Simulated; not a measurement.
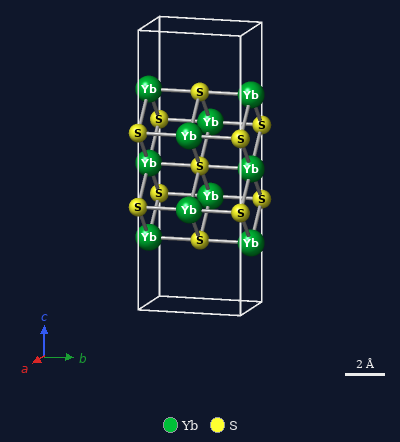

*The input geometry (ball-and-stick view of the cell of the calculation, with the vacuum cut short, seen slightly off an axis).*

Near neighbours in the crystal (not all of them lie inside the picture): Yb has 4 S at 2.79 Å; S has 4 Yb at 2.79 Å; Yb has 6 S at 2.79 Å; S has 6 Yb at 2.79 Å.

Single-point calculation, with input and output: YbS (part 1 of 3)

- system: YbS (slab, 10 atoms in the cell)
- method: DFT, PBE, plane waves, PAW, no spin polarisation

Some settings of this run were made unusual or wrong on purpose.

### Log
```
Engine: dft, aarch64-unknown-linux-gnu
Pseudopotentials: kind: paw
Pseudopotential: Yb, paw, valence charge 24, recommended cutoff 420 eV (normal), Yb.paw
Pseudopotential: S, paw, valence charge 6, recommended cutoff 420 eV (normal), S.paw
Functional definition: PBE
  parameter kappa = 0.804
  parameter beta = 0.06672455060314922
  exchange = pbe_x(kappa = kappa, mu = beta*pi^2/3)
  correlation = pbe_c(beta = beta)
Crystal: 10 atoms, lattice volume = 504.408 Å³
Basis set: ecut = 420 eV, 9903 PW (Γ), exchange–correlation on 54×80×320 points (8 copies of the dense FFT grid, shifted against one another)
Bands: 90, of which v1, the nominal top of the filled ones, is band 75 counted from 1 (74 counted from 0)
Symmetry: 4 space group operations
k-points: 20 of 54
Non-local potential: Yb, projectors of the file, l = 0: 3, l = 1: 2, l = 2: 2, l = 3: 3
Non-local potential: S, projectors of the file, l = 0: 2, l = 1: 2, l = 2: 2
PAW form: soft (Blöchl's): semilocal exchange-correlation on the pseudo side does not see the compensation charge
PAW one-centre angular grid: Yb, 590 points (default); XC on 64 Gauss nodes
PAW one-centre angular grid: S, 110 points (default); XC on 64 Gauss nodes
Initial density: superposition of atomic densities (neutral atoms: chi_scale 0, normalization atom), corrected by the library's trained network
Initial wavefunctions: pseudopotential atomic-orbital guess
Functional: x = pbe(κ = 0.804, μ = 0.2195149727645171), c = pbe(β = 0.06672455060314922)
```

Of two timed runs behind this (inputs of 10 atoms), the shorter needed 2 min of wall time and the longer 3.6 min, on 2 threads of Arm Neoverse V1. For example: PBE single point, 2 min. Launch command: `dft run input.yaml --threads 2 --pin off --max-ram 5632MiB --backend cpu --events-out ev --progress --plain --runs-dir out`. The hosts were shared, and the program was a development build.
